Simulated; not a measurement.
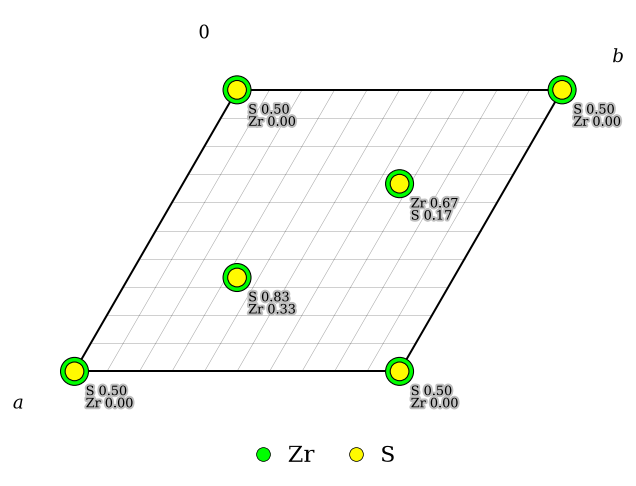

Plan of a unit cell projected along c (a down the page, b across); the numbers are heights as fractions of c, and atoms on the cell's edges are repeated. The grid marks tenths of a and b. Source: the end point of a relaxation with DFT PBE, scalar-relativistic, plane waves, PAW; the starting structure was generated, so it need not be a known form of this composition. Geometry calculated from the standardised cell; symmetry tolerance 0.002 Å.

a = 3.708 Å, b = 3.708 Å, c = 9.001 Å, α = 90.00°, β = 90.00°, γ = 120.00°.

> What does the cell contain?

3 Zr, 3 S: ZrS, Z = 3.

> Give the fractional coordinates of all atoms, to two places.

| atom | x | y | z |
| --- | --- | --- | --- |
| Zr | 0.00 | 0.00 | 0.00 |
| S | 0.67 | 0.33 | 0.83 |
| Zr | 0.67 | 0.33 | 0.33 |
| S | 0.33 | 0.67 | 0.17 |
| Zr | 0.33 | 0.67 | 0.67 |
| S | 0.00 | 0.00 | 0.50 |

A run of the PBE cell relaxation behind this (6 atoms in its input) took 27 s of wall time on one thread of Intel Xeon 6975P-C (Granite Rapids), with a peak memory of 0.57 GiB. The host was shared, and the program was a development build.
